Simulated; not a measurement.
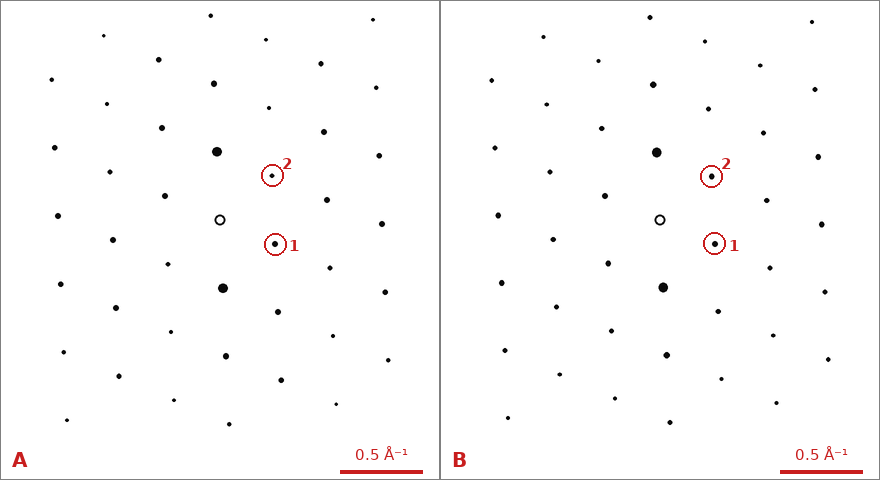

Kinematic electron diffraction patterns (120 kV, B = 0.5 Å², same scale) along [011] of the run's own cell, for the start and the end of one relaxation of P2W with the program, DFT PBE, scalar-relativistic, plane waves, PAW. k mesh 12×12×8. The start is a generated model structure, and the relaxation ends in the nearest stationary point of its symmetry, not necessarily the ground state. Spot 1 is -1 0 0 and spot 2 is 0 -1 1 in both.

Start structure:

```yaml
crystal:
  lattice:
    - [3.13203, 0.00000, 0.00000]
    - [-1.56602, 2.71242, 0.00000]
    - [0.00000, 0.00000, 5.05262]
  atoms:
    - { symbol: W, position: [0.00000, 0.00000, 0.00000] }
    - { symbol: P, position: [0.33333, 0.66667, 0.25200] }
    - { symbol: P, position: [0.66667, 0.33333, 0.74800] }
```

### Which pattern belongs to the start structure, and which to the relaxed one?

A is the start: its cell gives d(1) = 2.712 Å, d(2) = 2.390 Å and an angle of 63.9°. B is the relaxed structure, with d(1) = 2.716 Å (+0.1 %), d(2) = 2.411 Å (+0.9 %) and 63.7°.

### Name reflections whose intensity changes strongly on relaxation.

0 2 -2 goes from 14 to 4.8 % of the strongest spot; 0 1 -1 goes from 3.3 to 9.1 % of the strongest spot; 2 -1 1 goes from 14 to 6.5 % of the strongest spot.

### Summarise the relaxation behind the change.

The volume changed by +3.9 % to 14.86 Å³ an atom; with the mean shift removed, the atoms moved by up to 0.36 Å relative to the cell; the space group stayed P-3m1 (No. 164); the free energy fell by 1000 meV an atom. Relaxed cell: a = 3.137 Å, b = 3.137 Å, c = 5.234 Å, α = 90.00°, β = 90.00°, γ = 120.00°.

Timing: the PBE cell relaxation behind this (3 atoms in its input) took 23 s on 2 threads of Arm Neoverse V1, with a peak memory of 0.39 GiB. Command: `dft run input.yaml --threads 2 --pin off --max-ram 2662MiB --backend cpu --events-out ev --progress --plain --runs-dir out`. The host was shared, and the program was a development build.
